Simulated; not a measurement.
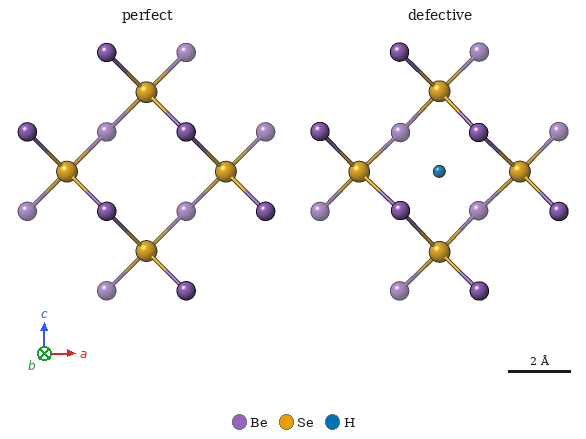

Left: perfect BeSe. Right: the same region with one point defect, after relaxing the atoms in a supercell of 64 sites. Style: ball-and-stick. Shown: the atoms within 5.4 Å of one point, in a slice 5.0 Å thick across the line of sight, along the b axis.

Method: DFT, PBEsol, PAW, plane waves. Set-up: plane-wave cutoff 420 eV; k-point mesh 1 × 1 × 1; mesh shifted by (0.25, 0.25, 0.25); collinear spin. Fermi-Dirac smearing of 0.01 eV. The axes drawn are those of the host's conventional cell.

### Which defect is it?

An extra hydrogen atom is put between the host's atoms (an interstitial).

The charge state of the cell is 0.

### What does the relaxation do around it?

The H atom starts with 4 Be at 2.22 Å, 6 Se at 2.56 to 2.57 Å around its place and ends with 4 Be at 2.18 to 2.20 Å, 6 Se at 2.58 to 2.60 Å. Of the host's atoms, a beryllium atom moves furthest from its site, by 0.04 Å. The cell's net moment is 1.00 μB.

The PBEsol relaxation behind this (65 atoms in its input) took 6.5 s (wall time) on one NVIDIA GB300 GPU, with 8 threads of Arm Neoverse V2. The machine was shared, so the time is rough. The program was a development build.
